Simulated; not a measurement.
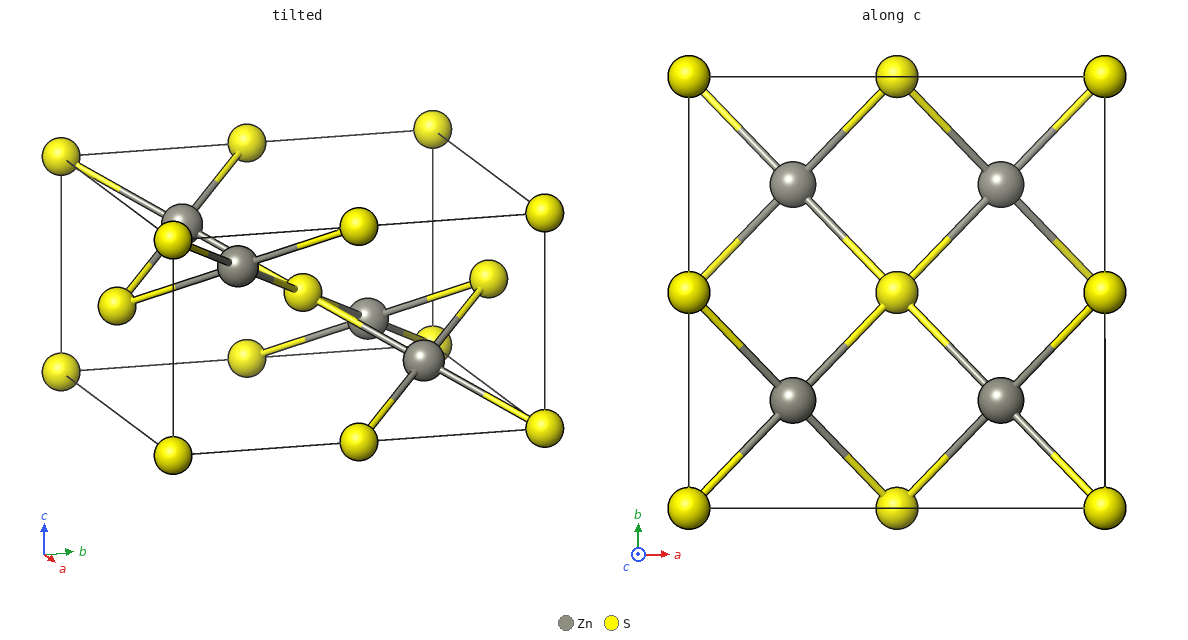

We look at a ball-and-stick model of the crystal slightly off an axis and along the c axis. Thin lines show the conventional unit cell, with boundary atoms drawn in all their periodic places. Cell: a = 6.29 Å, b = 6.53 Å, c = 3.72 Å, α = 90.00°, β = 90.00°, γ = 90.00°.

The structure was taken from a structure type filled with these elements by a generator (whether the compound takes this form wasn't checked). Earlier steps of the study may have refined or changed the cell and positions. It went into a calculation with the program.

State composition, symmetry and coordination.

Answer. Formula: ZnS. The atoms follow space group Imma (No. 74); the Bravais lattice is body-centred orthorhombic. One cell contains 4 Zn, 4 S, 8 atoms in all. The Zn atoms are each bonded to four S in a distorted square planar arrangement at about 2.5 Å. Each S is bonded to four Zn in a distorted square planar arrangement at about 2.5 Å. The bonds build a three-dimensional framework.

The calculation used DFT PBE, scalar-relativistic, plane waves, PAW, with E_cut = 420 eV, k-points about 0.14 Å⁻¹ apart, Gaussian smearing of 0.1 eV, no spin polarisation.

Is it conducting or gapped at this level?

Answer. A metal: bands cross the Fermi level.

Give the Bader charge of each element.

Answer. Zn +0.89 e; S -0.89 e.

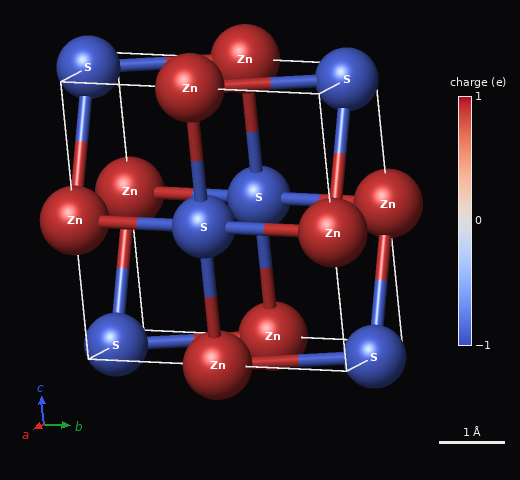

The atoms coloured by those charges. The run's cell of 4 atoms is drawn in a reduced setting, so axes and origin can differ from the first picture.

Do the forces and the stress vanish for this geometry?

Answer. Yes. All forces vanish to within 0.01 eV/Å. The pressure is 0.0 GPa, close to zero.

Run time: the PBE single point behind this (4 atoms in its input) took 2.7 min (wall time) on one thread of Arm Neoverse V1, with a peak memory of 1.2 GiB. The command was `dft run input.yaml --threads 1 --pin off --max-ram 2560MiB --backend cpu --events-out ev --progress --plain --runs-dir out`. The host was shared, and the program was a development build.
